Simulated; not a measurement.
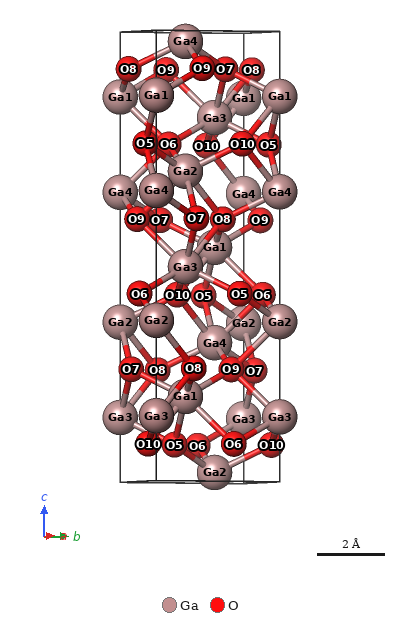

The input geometry (ball-and-stick view of the cell 3 times as large as that of the calculation, set on its symmetry axes, seen at an oblique angle; atoms are numbered from 1 in the order of the input). Near neighbours in the crystal (not all of them lie inside the picture): Ga has 6 O at 1.95 to 2.10 Å; O has 4 Ga at 1.95 to 2.10 Å.

**Geometry relaxation of Ga$_{2}$O$_{3}$ (part 1 of 2)**

Ga$_{2}$O$_{3}$ (R-3c, 10 atoms in the cell), computed with DFT, PBEsol, plane waves, PAW, no spin polarisation.

The structure was built on a prototype by a generator. The geometry comes from this level: PBE. Figures and captions count atoms from 1; the log counts them from 0 in places.

### What the program printed
```
Engine: dft, x86_64-unknown-linux-gnu
Pseudopotentials: kind: paw
Pseudopotential: Ga, paw, valence charge 13, recommended cutoff 420 eV (normal), Ga.paw
Pseudopotential: O, paw, valence charge 6, recommended cutoff 420 eV (normal), O.paw
Functional definition: PBEsol
  exchange = pbesol_x
  correlation = pbesol_c
Crystal: 10 atoms, lattice volume = 100.601 Å³
Basis set: ecut = 420 eV, 1929 PW (Γ), exchange–correlation on 80×80×80 points (8 copies of the dense FFT grid, shifted against one another)
Bands: 54, of which v1, the nominal top of the filled ones, is band 44 counted from 1 (43 counted from 0)
Symmetry: 12 space group operations
Space group: R-3c (ITA 167), of the structure as read, at distance tolerance 4.7e-5 Å
k-points: 32 of 216
Non-local potential: Ga, projectors of the file, l = 0: 2, l = 1: 2, l = 2: 3, l = 3: 1
Non-local potential: O, projectors of the file, l = 0: 2, l = 1: 2, l = 2: 1
PAW form: soft (Blöchl's): semilocal exchange-correlation on the pseudo side does not see the compensation charge
PAW frozen core: Ga, regenerated for the run's functional, and the local potential with it (the file was generated under x = pbe(κ = 0.804, μ = 0.2195149727645171), c = pbe(β = 0.06672455060314922))
PAW frozen core: O, regenerated for the run's functional, and the local potential with it (the file was generated under x = pbe(κ = 0.804, μ = 0.2195149727645171), c = pbe(β = 0.06672455060314922))
PAW one-centre angular grid: Ga, 590 points (default); XC on 64 Gauss nodes
PAW one-centre angular grid: O, 110 points (default); XC on 64 Gauss nodes
Initial density: superposition of atomic densities (neutral atoms: chi_scale 0, normalization atom), corrected by the library's trained network
Initial wavefunctions: pseudopotential atomic-orbital guess
Functional: x = pbesol(κ = 0.804, μ = 0.12345679012345678), c = pbesol(β = 0.046)
SCF iter   1: F=—  HF=-18341.739647 eV  |F-HF|=—  |Δ(HF+E_count)|=         —  Δρ=1.73e-2  dr2=2.29e-1  ethr=1.77e-3  ⟨swp⟩=6.2  Hψ=6258  notcnv=0  defer=8
preconditioner: auto → Resta (q_TF=auto, 2.668 Å⁻¹)  ε∞=4.9  [insulator: Δε(μ)=2.187 eV  Ē_g=17.652 eV  σ=0.020 eV  W_gap=1.00  n_scr=26 (ndim 8)  ℏωp=34.7 eV  f_vac=0.017  D(μ)=0.00/eV (n_scr^D=0)  ε∞_Penn≈4.9]
SCF iter   2: F=—  HF=-18341.673064 eV  |F-HF|=—  |Δ(HF+E_count)|=   6.66e-2  Δρ=2.25e-3  dr2=2.45e-3  ethr=2.60e-4  ⟨swp⟩=2.0  Hψ=2649  notcnv=0  defer=140
SCF iter   3: F=—  HF=-18341.673070 eV  |F-HF|=—  |Δ(HF+E_count)|=   5.41e-6  Δρ=1.13e-3  dr2=7.34e-4  ethr=2.78e-6  ⟨swp⟩=2.1  Hψ=2368  notcnv=0  defer=140
SCF iter   4: F=—  HF=-18341.673206 eV  |F-HF|=—  |Δ(HF+E_count)|=   1.36e-4  Δρ=4.43e-4  dr2=1.30e-4  ethr=8.35e-7  ⟨swp⟩=2.3  Hψ=2574  notcnv=0  defer=140
SCF iter   5: F=—  HF=-18341.673154 eV  |F-HF|=—  |Δ(HF+E_count)|=   5.23e-5  Δρ=9.91e-5  dr2=9.93e-6  ethr=1.47e-7  ⟨swp⟩=2.6  Hψ=3135  notcnv=0  defer=140
SCF iter   6: F=—  HF=-18341.673156 eV  |F-HF|=—  |Δ(HF+E_count)|=   2.37e-6  Δρ=1.98e-5  dr2=2.83e-7  ethr=1.13e-8  ⟨swp⟩=2.0  Hψ=2996  notcnv=0  defer=140
SCF iter   7: F=-18341.673156 eV  HF=-18341.673156 eV  |F-HF|=1.28e-8  |Δ(HF+E_count)|=   7.56e-8  Δρ=3.82e-6  dr2=1.47e-8  ethr=1.14e-10  ⟨swp⟩=4.0  Hψ=5917  notcnv=0
SCF 1 converged in 7 iterations: F = -18341.673156 eV  dr2 = 1.47e-8
  greatest PAW one-centre occupation: 0.998 electrons in one spin orbital (limit 2), on the Ga atom at site 3 (counted from 0), in its partial waves of l = 2
relax step   1: F+E_penalty+E_count = -18341.67315630 eV  Δ(F+E_penalty+E_count) = +0.000e0 eV  max|allowed force component| = 3.905e-2 eV/Å  Δτ_max = 0.0000 Å  P = -7.253 GPa  Ω = 100.601 Å³  (7 SCF iters, dr2 threshold 1.00e-7 eV, accepted)
Crystal: 10 atoms, lattice volume = 98.473 Å³
Basis set: ecut = 420 eV, 1911 PW (Γ), exchange–correlation on 80×80×80 points (8 copies of the dense FFT grid, shifted against one another)
Initial density: handed on by an earlier stage of this run
Initial wavefunctions: those handed on with the density
iter 1 solved again at ethr=1.07e-5 eV; its pass at ethr=3.10e-3 eV (dr2=9.39e-3 eV) is discarded
SCF iter   1: F=—  HF=-18341.755183 eV  |F-HF|=—  |Δ(HF+E_count)|=         —  Δρ=3.71e-3  dr2=9.77e-3  ethr=1.07e-5  ⟨swp⟩=2.5  Hψ=8117  notcnv=0
preconditioner: auto → Resta (q_TF=auto, 2.678 Å⁻¹)  ε∞=4.8  [insulator: Δε(μ)=2.559 eV  Ē_g=17.897 eV  σ=0.020 eV  W_gap=1.00  n_scr=26 (ndim 8)  ℏωp=35.1 eV  f_vac=0.013  D(μ)=0.00/eV (n_scr^D=0)  ε∞_Penn≈4.8]
SCF iter   2: F=—  HF=-18341.752363 eV  |F-HF|=—  |Δ(HF+E_count)|=   2.82e-3  Δρ=1.08e-3  dr2=9.28e-4  ethr=1.07e-5  ⟨swp⟩=2.3  Hψ=3377  notcnv=0
SCF iter   3: F=—  HF=-18341.752261 eV  |F-HF|=—  |Δ(HF+E_count)|=   1.02e-4  Δρ=5.50e-4  dr2=3.04e-4  ethr=1.05e-6  ⟨swp⟩=1.0  Hψ=1728  notcnv=0
SCF iter   4: F=—  HF=-18341.752242 eV  |F-HF|=—  |Δ(HF+E_count)|=   1.92e-5  Δρ=1.55e-4  dr2=1.78e-5  ethr=3.45e-7  ⟨swp⟩=2.9  Hψ=3690  notcnv=0
SCF iter   5: F=—  HF=-18341.752245 eV  |F-HF|=—  |Δ(HF+E_count)|=   2.96e-6  Δρ=6.14e-5  dr2=3.62e-6  ethr=2.02e-8  ⟨swp⟩=2.0  Hψ=3041  notcnv=0
SCF iter   6: F=-18341.752244 eV  HF=-18341.752243 eV  |F-HF|=8.68e-8  |Δ(HF+E_count)|=   1.57e-6  Δρ=1.53e-5  dr2=2.37e-7  ethr=1.14e-9  ⟨swp⟩=4.0  Hψ=6023  notcnv=0
SCF 2 converged in 6 iterations: F = -18341.752244 eV  dr2 = 2.37e-7
  greatest PAW one-centre occupation: 0.998 electrons in one spin orbital (limit 2), on the Ga atom at site 2 (counted from 0), in its partial waves of l = 2
relax step   2: F+E_penalty+E_count = -18341.75224354 eV  Δ(F+E_penalty+E_count) = -7.909e-2 eV  max|allowed force component| = 3.999e-2 eV/Å  Δτ_max = 0.0032 Å  P = -2.918 GPa  Ω = 98.473 Å³  energy of the carried Pulay correction = +1.180e-2 eV  (6 SCF iters, dr2 threshold 1.00e-6 eV, accepted)
Crystal: 10 atoms, lattice volume = 97.126 Å³
Basis set: ecut = 420 eV, 1899 PW (Γ), exchange–correlation on 80×80×80 points (8 copies of the dense FFT grid, shifted against one another)
iter 1 solved again at ethr=5.24e-6 eV; its pass at ethr=3.10e-3 eV (dr2=4.61e-3 eV) is discarded
SCF iter   1: F=—  HF=-18341.773541 eV  |F-HF|=—  |Δ(HF+E_count)|=         —  Δρ=2.65e-3  dr2=4.76e-3  ethr=5.24e-6  ⟨swp⟩=2.1  Hψ=7011  notcnv=0
preconditioner: auto → Resta (q_TF=auto, 2.684 Å⁻¹)  ε∞=4.8  [insulator: Δε(μ)=2.704 eV  Ē_g=18.019 eV  σ=0.020 eV  W_gap=1.00  n_scr=26 (ndim 8)  ℏωp=35.3 eV  f_vac=0.013  D(μ)=0.00/eV (n_scr^D=0)  ε∞_Penn≈4.8]
SCF iter   2: F=—  HF=-18341.772137 eV  |F-HF|=—  |Δ(HF+E_count)|=   1.40e-3  Δρ=7.65e-4  dr2=4.05e-4  ethr=5.24e-6  ⟨swp⟩=2.4  Hψ=3381  notcnv=0
SCF iter   3: F=—  HF=-18341.772100 eV  |F-HF|=—  |Δ(HF+E_count)|=   3.64e-5  Δρ=3.70e-4  dr2=1.18e-4  ethr=4.60e-7  ⟨swp⟩=1.0  Hψ=1728  notcnv=0
SCF iter   4: F=—  HF=-18341.772100 eV  |F-HF|=—  |Δ(HF+E_count)|=   5.76e-7  Δρ=9.67e-5  dr2=6.75e-6  ethr=1.34e-7  ⟨swp⟩=2.8  Hψ=3539  notcnv=0
SCF iter   5: F=—  HF=-18341.772102 eV  |F-HF|=—  |Δ(HF+E_count)|=   2.04e-6  Δρ=4.42e-5  dr2=1.74e-6  ethr=1.14e-9  ⟨swp⟩=5.0  Hψ=6565  notcnv=0
SCF iter   6: F=-18341.772101 eV  HF=-18341.772101 eV  |F-HF|=4.79e-8  |Δ(HF+E_count)|=   1.22e-6  Δρ=1.07e-5  dr2=1.05e-7  ethr=1.14e-9  ⟨swp⟩=4.0  Hψ=6018  notcnv=0
SCF 3 converged in 6 iterations: F = -18341.772101 eV  dr2 = 1.05e-7
relax step   3: F+E_penalty+E_count = -18341.77210061 eV  Δ(F+E_penalty+E_count) = -1.986e-2 eV  max|allowed force component| = 2.089e-2 eV/Å  Δτ_max = 0.0028 Å  P = +0.167 GPa  Ω = 97.126 Å³  energy of the carried Pulay correction = +1.940e-2 eV  (6 SCF iters, dr2 threshold 1.00e-6 eV, accepted)
Crystal: 10 atoms, lattice volume = 97.187 Å³
iter 1 solved again at ethr=4.19e-8 eV; its pass at ethr=3.10e-3 eV (dr2=3.69e-5 eV) is discarded
SCF iter   1: F=—  HF=-18341.771868 eV  |F-HF|=—  |Δ(HF+E_count)|=         —  Δρ=3.15e-4  dr2=3.67e-5  ethr=4.19e-8  ⟨swp⟩=2.0  Hψ=6636  notcnv=0
preconditioner: auto → Resta (q_TF=auto, 2.684 Å⁻¹)  ε∞=4.9  [insulator: Δε(μ)=2.683 eV  Ē_g=17.993 eV  σ=0.020 eV  W_gap=1.00  n_scr=26 (ndim 8)  ℏωp=35.3 eV  f_vac=0.014  D(μ)=0.00/eV (n_scr^D=0)  ε∞_Penn≈4.9]
SCF iter   2: F=—  HF=-18341.771854 eV  |F-HF|=—  |Δ(HF+E_count)|=   1.32e-5  Δρ=1.47e-4  dr2=7.24e-6  ethr=4.18e-8  ⟨swp⟩=2.2  Hψ=3054  notcnv=0
SCF iter   3: F=—  HF=-18341.771853 eV  |F-HF|=—  |Δ(HF+E_count)|=   1.91e-6  Δρ=2.45e-5  dr2=3.74e-7  ethr=8.22e-9  ⟨swp⟩=2.0  Hψ=2373  notcnv=0
SCF iter   4: F=-18341.771853 eV  HF=-18341.771853 eV  |F-HF|=1.44e-8  |Δ(HF+E_count)|=   9.46e-8  Δρ=7.62e-6  dr2=5.29e-8  ethr=1.58e-10  ⟨swp⟩=4.0  Hψ=6050  notcnv=0
SCF 4 converged in 4 iterations: F = -18341.771853 eV  dr2 = 5.29e-8
relax step   4: F+E_penalty+E_count = -18341.77185262 eV  Δ(F+E_penalty+E_count) = +2.480e-4 eV  max|allowed force component| = 9.814e-3 eV/Å  Δτ_max = 0.0008 Å  P = +0.011 GPa  Ω = 97.187 Å³  energy of the carried Pulay correction = +1.905e-2 eV  (4 SCF iters, dr2 threshold 1.39e-7 eV, accepted)
Crystal: 10 atoms, lattice volume = 97.201 Å³
iter 1 solved again at ethr=8.84e-9 eV; its pass at ethr=3.10e-3 eV (dr2=7.78e-6 eV) is discarded
SCF iter   1: F=—  HF=-18341.771797 eV  |F-HF|=—  |Δ(HF+E_count)|=         —  Δρ=1.50e-4  dr2=7.81e-6  ethr=8.84e-9  ⟨swp⟩=2.2  Hψ=6590  notcnv=0
preconditioner: auto → Resta (q_TF=auto, 2.683 Å⁻¹)  ε∞=4.9  [insulator: Δε(μ)=2.683 eV  Ē_g=17.993 eV  σ=0.020 eV  W_gap=1.00  n_scr=26 (ndim 8)  ℏωp=35.3 eV  f_vac=0.014  D(μ)=0.00/eV (n_scr^D=0)  ε∞_Penn≈4.9]
SCF iter   2: F=—  HF=-18341.771793 eV  |F-HF|=—  |Δ(HF+E_count)|=   3.80e-6  Δρ=7.08e-5  dr2=1.69e-6  ethr=8.84e-9  ⟨swp⟩=2.2  Hψ=2570  notcnv=0
SCF iter   3: F=—  HF=-18341.771793 eV  |F-HF|=—  |Δ(HF+E_count)|=   1.92e-7  Δρ=7.53e-6  dr2=5.74e-8  ethr=1.92e-9  ⟨swp⟩=2.1  Hψ=2627  notcnv=0
SCF iter   4: F=—  HF=-18341.771793 eV  |F-HF|=—  |Δ(HF+E_count)|=   3.31e-8  Δρ=4.19e-6  dr2=1.54e-8  ethr=6.84e-12  ⟨swp⟩=5.0  Hψ=6324  notcnv=0
SCF iter   5: F=-18341.771793 eV  HF=-18341.771793 eV  |F-HF|=5.93e-10  |Δ(HF+E_count)|=   3.45e-9  Δρ=1.06e-6  dr2=1.03e-9  ethr=6.84e-12  ⟨swp⟩=4.0  Hψ=5865  notcnv=0
SCF 5 converged in 5 iterations: F = -18341.771793 eV  dr2 = 1.03e-9
relax step   5: F+E_penalty+E_count = -18341.77179260 eV  Δ(F+E_penalty+E_count) = +6.002e-5 eV  max|allowed force component| = 6.112e-3 eV/Å  Δτ_max = 0.0005 Å  P = -0.015 GPa  Ω = 97.201 Å³  energy of the carried Pulay correction = +1.897e-2 eV  (5 SCF iters, dr2 threshold 6.02e-9 eV, accepted)
Crystal: 10 atoms, lattice volume = 97.195 Å³
iter 1 solved again at ethr=1.25e-8 eV; its pass at ethr=3.10e-3 eV (dr2=1.10e-5 eV) is discarded
SCF iter   1: F=—  HF=-18341.771842 eV  |F-HF|=—  |Δ(HF+E_count)|=         —  Δρ=1.70e-4  dr2=1.10e-5  ethr=1.25e-8  ⟨swp⟩=2.0  Hψ=5282  notcnv=0
preconditioner: auto → Resta (q_TF=auto, 2.683 Å⁻¹)  ε∞=4.9  [insulator: Δε(μ)=2.684 eV  Ē_g=17.995 eV  σ=0.020 eV  W_gap=1.00  n_scr=26 (ndim 8)  ℏωp=35.3 eV  f_vac=0.014  D(μ)=0.00/eV (n_scr^D=0)  ε∞_Penn≈4.9]
SCF iter   2: F=—  HF=-18341.771833 eV  |F-HF|=—  |Δ(HF+E_count)|=   8.68e-6  Δρ=8.10e-5  dr2=2.48e-6  ethr=1.25e-8  ⟨swp⟩=2.0  Hψ=2458  notcnv=0
SCF iter   3: F=—  HF=-18341.771832 eV  |F-HF|=—  |Δ(HF+E_count)|=   7.47e-7  Δρ=5.17e-6  dr2=1.55e-8  ethr=2.81e-9  ⟨swp⟩=2.1  Hψ=2546  notcnv=0
SCF iter   4: F=—  HF=-18341.771833 eV  |F-HF|=—  |Δ(HF+E_count)|=   4.53e-8  Δρ=3.57e-6  dr2=6.81e-9  ethr=2.65e-12  ⟨swp⟩=5.0  Hψ=7267  notcnv=0
SCF iter   5: F=-18341.771833 eV  HF=-18341.771833 eV  |F-HF|=2.07e-10  |Δ(HF+E_count)|=   7.08e-9  Δρ=9.84e-7  dr2=6.83e-10  ethr=2.65e-12  ⟨swp⟩=3.0  Hψ=7358  notcnv=0
SCF 6 converged in 5 iterations: F = -18341.771833 eV  dr2 = 6.83e-10
relax step   6: F+E_penalty+E_count = -18341.77183250 eV  Δ(F+E_penalty+E_count) = -3.991e-5 eV  max|allowed force component| = 2.365e-4 eV/Å  Δτ_max = 0.0005 Å  P = +0.000 GPa  Ω = 97.195 Å³  energy of the carried Pulay correction = +1.900e-2 eV  (5 SCF iters, dr2 threshold 2.33e-9 eV, accepted)
Basis set: ecut = 420 eV, 1899 PW (Γ), exchange–correlation on 72×72×72 points (8 copies of the dense FFT grid, shifted against one another)
Initial wavefunctions: pseudopotential atomic-orbital guess (no wavefunctions were taken with the density)
iter 1 solved again at ethr=1.87e-8 eV; its pass at ethr=3.10e-3 eV (dr2=1.64e-5 eV) is discarded
SCF iter   1: F=—  HF=-18341.755816 eV  |F-HF|=—  |Δ(HF+E_count)|=         —  Δρ=3.16e-4  dr2=1.45e-5  ethr=1.87e-8  ⟨swp⟩=3.9  Hψ=11622  notcnv=0
preconditioner: auto → Resta (q_TF=auto, 2.683 Å⁻¹)  ε∞=4.9  [insulator: Δε(μ)=2.683 eV  Ē_g=17.995 eV  σ=0.020 eV  W_gap=1.00  n_scr=26 (ndim 8)  ℏωp=35.3 eV  f_vac=0.014  D(μ)=0.00/eV (n_scr^D=0)  ε∞_Penn≈4.9]
SCF iter   2: F=—  HF=-18341.755829 eV  |F-HF|=—  |Δ(HF+E_count)|=   1.36e-5  Δρ=1.60e-4  dr2=5.03e-6  ethr=1.65e-8  ⟨swp⟩=2.3  Hψ=2931  notcnv=0
SCF iter   3: F=—  HF=-18341.755833 eV  |F-HF|=—  |Δ(HF+E_count)|=   3.32e-6  Δρ=4.98e-5  dr2=3.45e-7  ethr=5.72e-9  ⟨swp⟩=2.7  Hψ=3054  notcnv=0
SCF iter   4: F=—  HF=-18341.755833 eV  |F-HF|=—  |Δ(HF+E_count)|=   1.62e-7  Δρ=5.74e-6  dr2=1.75e-8  ethr=3.92e-10  ⟨swp⟩=2.0  Hψ=3136  notcnv=0
SCF iter   5: F=—  HF=-18341.755833 eV  |F-HF|=—  |Δ(HF+E_count)|=   6.10e-9  Δρ=1.71e-6  dr2=1.51e-9  ethr=1.99e-11  ⟨swp⟩=2.7  Hψ=3440  notcnv=0
SCF iter   6: F=—  HF=-18341.755833 eV  |F-HF|=—  |Δ(HF+E_count)|=   3.09e-9  Δρ=4.39e-7  dr2=4.29e-11  ethr=1.00e-12  ⟨swp⟩=3.1  Hψ=7590  notcnv=0
SCF iter   7: F=-18341.755833 eV  HF=-18341.755833 eV  |F-HF|=7.28e-12  |Δ(HF+E_count)|=  6.55e-11  Δρ=2.27e-8  dr2=2.36e-13  ethr=1.00e-12  ⟨swp⟩=4.0  Hψ=5737  notcnv=0
SCF 7 converged in 7 iterations: F = -18341.755833 eV  dr2 = 2.36e-13
relax step   7: F+E_penalty+E_count = -18341.75583290 eV  Δ(F+E_penalty+E_count) = +1.600e-2 eV  max|allowed force component| = 1.455e-3 eV/Å  Δτ_max = 0.0000 Å  P = -0.276 GPa  Ω = 97.195 Å³  stress off target by 2.80e-1 GPa  SCF on the basis re-selected at this cell (its energy is not comparable with the rows above)  (7 SCF iters)
basis re-selected at this cell: Δ(F+E_penalty+E_count) = +1.600e-2 eV, ΔP = -0.276 GPa vs the last step (what re-selecting the basis moved, of the pressure what is left beyond the Pulay correction that the steps carried, after the strain that the cell walked since its last selection, with what the two solves' SCF thresholds leave and, on support functions, any second-order correction that the steps lacked; it is no measure of the basis error at this ecutwfc). The dense FFT grid was sized anew with the basis: this SCF ran on 36×36×36 points, the steps before it on 40×40×40, so part of this shift can come from that change (see relax.cell in the input reference). This SCF's stress stands 2.80e-1 GPa from its target on what of the cell is left free (relax.cell.stress_tol is 5.00e-2 GPa) and its largest allowed force component is 1.46e-3 eV/Å (relax.f_tol is 5.00e-3 eV/Å): not within both, so this SCF does not close the relaxation
Crystal: 10 atoms, lattice volume = 97.077 Å³
iter 1 solved again at ethr=4.66e-8 eV; its pass at ethr=3.10e-3 eV (dr2=4.10e-5 eV) is discarded
SCF iter   1: F=—  HF=-18341.756611 eV  |F-HF|=—  |Δ(HF+E_count)|=         —  Δρ=2.27e-4  dr2=3.55e-5  ethr=4.66e-8  ⟨swp⟩=2.0  Hψ=6613  notcnv=0
preconditioner: auto → Resta (q_TF=auto, 2.684 Å⁻¹)  ε∞=4.9  [insulator: Δε(μ)=2.697 eV  Ē_g=18.007 eV  σ=0.020 eV  W_gap=1.00  n_scr=26 (ndim 8)  ℏωp=35.4 eV  f_vac=0.014  D(μ)=0.00/eV (n_scr^D=0)  ε∞_Penn≈4.9]
SCF iter   2: F=—  HF=-18341.756608 eV  |F-HF|=—  |Δ(HF+E_count)|=   2.66e-6  Δρ=6.32e-5  dr2=3.01e-6  ethr=4.04e-8  ⟨swp⟩=2.4  Hψ=3057  notcnv=0
SCF iter   3: F=—  HF=-18341.756608 eV  |F-HF|=—  |Δ(HF+E_count)|=   2.21e-7  Δρ=3.20e-5  dr2=9.60e-7  ethr=3.42e-9  ⟨swp⟩=1.0  Hψ=1728  notcnv=0
SCF iter   4: F=-18341.756608 eV  HF=-18341.756608 eV  |F-HF|=1.61e-8  |Δ(HF+E_count)|=   7.29e-9  Δρ=8.57e-6  dr2=5.74e-8  ethr=2.22e-10  ⟨swp⟩=2.1  Hψ=7058  notcnv=0
SCF 8 converged in 4 iterations: F = -18341.756608 eV  dr2 = 5.74e-8
relax step   8: F+E_penalty+E_count = -18341.75660762 eV  Δ(F+E_penalty+E_count) = -7.747e-4 eV  max|allowed force component| = 2.687e-4 eV/Å  Δτ_max = 0.0002 Å  P = -0.005 GPa  Ω = 97.077 Å³  energy of the carried Pulay correction = +6.698e-4 eV  (4 SCF iters, dr2 threshold 1.96e-7 eV, accepted)
iter 1 solved again at ethr=1.26e-8 eV; its pass at ethr=3.10e-3 eV (dr2=1.11e-5 eV) is discarded
SCF iter   1: F=—  HF=-18341.756047 eV  |F-HF|=—  |Δ(HF+E_count)|=         —  Δρ=1.34e-5  dr2=6.88e-8  ethr=1.26e-8  ⟨swp⟩=3.9  Hψ=11720  notcnv=0
preconditioner: auto → Resta (q_TF=auto, 2.684 Å⁻¹)  ε∞=4.9  [insulator: Δε(μ)=2.696 eV  Ē_g=18.005 eV  σ=0.020 eV  W_gap=1.00  n_scr=26 (ndim 8)  ℏωp=35.4 eV  f_vac=0.014  D(μ)=0.00/eV (n_scr^D=0)  ε∞_Penn≈4.9]
SCF iter   2: F=—  HF=-18341.756051 eV  |F-HF|=—  |Δ(HF+E_count)|=   4.60e-6  Δρ=7.07e-6  dr2=2.59e-8  ethr=7.82e-11  ⟨swp⟩=2.1  Hψ=2674  notcnv=0
SCF iter   3: F=—  HF=-18341.756051 eV  |F-HF|=—  |Δ(HF+E_count)|=   1.65e-8  Δρ=2.79e-6  dr2=4.97e-9  ethr=2.94e-11  ⟨swp⟩=2.0  Hψ=2656  notcnv=0
SCF iter   4: F=—  HF=-18341.756051 eV  |F-HF|=—  |Δ(HF+E_count)|=   2.29e-9  Δρ=8.10e-7  dr2=5.74e-10  ethr=5.64e-12  ⟨swp⟩=2.0  Hψ=2945  notcnv=0
SCF iter   5: F=—  HF=-18341.756051 eV  |F-HF|=—  |Δ(HF+E_count)|=  4.44e-10  Δρ=4.26e-7  dr2=1.49e-10  ethr=1.00e-12  ⟨swp⟩=2.0  Hψ=2058  notcnv=0
SCF iter   6: F=-18341.756051 eV  HF=-18341.756051 eV  |F-HF|=3.64e-12  |Δ(HF+E_count)|=    0.00e0  Δρ=8.35e-8  dr2=5.94e-12  ethr=1.00e-12  ⟨swp⟩=4.0  Hψ=5325  notcnv=0
SCF 9 converged in 6 iterations: F = -18341.756051 eV  dr2 = 5.94e-12
relax step   9: F+E_penalty+E_count = -18341.75605120 eV  Δ(F+E_penalty+E_count) = +5.564e-4 eV  max|allowed force component| = 1.069e-4 eV/Å  Δτ_max = 0.0000 Å  P = -0.011 GPa  Ω = 97.077 Å³  stress off target by 1.28e-2 GPa  SCF on the basis re-selected at this cell (its energy is not comparable with the rows above)  (6 SCF iters)
```

Time and hardware: the PBEsol relaxation behind this (10 atoms in its input) took 11 s of wall time on 4 threads of Intel Xeon 6975P-C (Granite Rapids), with a peak memory of 0.57 GiB. Command: `dft run input.yaml --threads 4 --pin off --max-ram 7372MiB --backend cpu --events-out ev --progress --plain --runs-dir out`. The host was shared, and the program was a development build.
